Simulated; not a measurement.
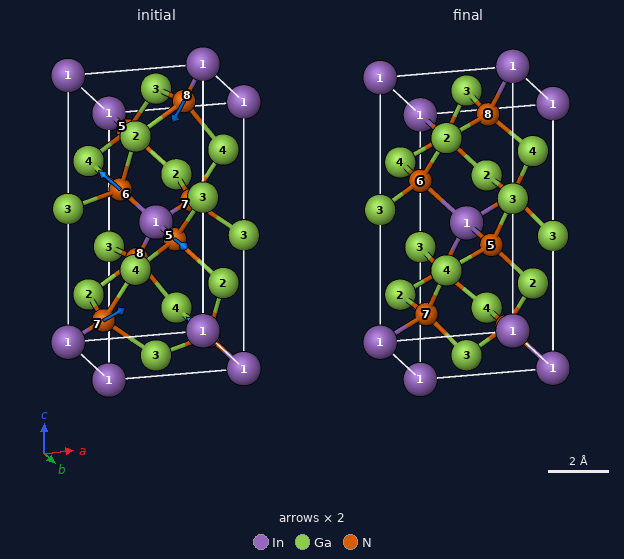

The structure of crystalline InGa$_{3}$N$_{4}$ (built on the VAg3O4-121 type type) before (left) and after (right) a relaxation, at one scale. The blue arrows give the displacements (the part carried along by the change of the cell is left out), 2 times their true length.

Style: ball-and-stick. Shown: the conventional cell (2 times the calculation's cell), from a free direction. Lengths and directions refer to the drawn axes.

Theory: DFT, PBEsol, plane waves, PAW.

Input file:
```yaml
crystal:
  lattice:
    - [-2.35025527, 2.35025527, 4.63636143]
    - [2.35025527, -2.35025527, 4.63636143]
    - [2.35025527, 2.35025527, -4.63636143]
  atoms:
    - { symbol: In, position: [0.0, 0.0, 0.0] }
    - { symbol: Ga, position: [0.75, 0.25, 0.5] }
    - { symbol: Ga, position: [0.5, 0.5, 0.0] }
    - { symbol: Ga, position: [0.25, 0.75, 0.5] }
    - { symbol: "N", position: [0.69636413, 0.099922, 0.0] }
    - { symbol: "N", position: [0.900078, 0.900078, 0.59644213] }
    - { symbol: "N", position: [0.30363587, 0.30363587, 0.40355787] }
    - { symbol: "N", position: [0.099922, 0.69636413, 0.0] }
kpoints:
  mp_grid: { grid: [6, 6, 6] }
hamiltonian:
  xc: pbesol
scf:
  occupations: { method: fermi_dirac, width: 0.03 }
relax:
  f_tol: 0.01
  cell: {}
  max_steps: 120
output:
  write_density: true
  write_potential: true
  elf: true
  volumetric_format: npy
```

Run as
```bash
dft run input.yaml --threads 4 --pin off --max-ram 4608MiB --backend cpu --events-out ev --progress --plain --runs-dir out
```

What changed between the two?

Answer. The largest moves relative to the cell, 0.51 Å, are those of N5, N6, N7 and N8. N7 goes along [2 2 1]. Ga and In stay in place. The volume changes by −3.9 %, with a = b 4.701 → 4.625 Å (−1.6 %), c 9.273 → 9.198 Å (−0.8 %). Some distances before and after: In1–N5 1.640 → 2.132 Å, Ga3–N5 2.196 → 1.948 Å, Ga2–N5 2.180 → 1.964 Å. Bond angles that change, for instance: N5–Ga3–N8 129.1° → 102.6°, Ga2–N5–Ga3 97.9° → 113.0°, In1–N5–Ga2 118.9° → 105.5°. The space group stays I-42m (No. 121). After 7 accepted moves (9 points after the start) the energy has fallen by 2183 meV per atom. Largest force component: 13 eV/Å at the start, 0.00031 eV/Å at the end. Pressure: 49.93 GPa at the start and −0.01 GPa at the end. At 2 points the geometry stayed and the basis and grid were re-selected for the new cell (energy shift of 1.2 meV per atom at most each time). The run took 48 s on 4 threads of Arm Neoverse V1, with other jobs on the host, peak memory 0.51 GiB.
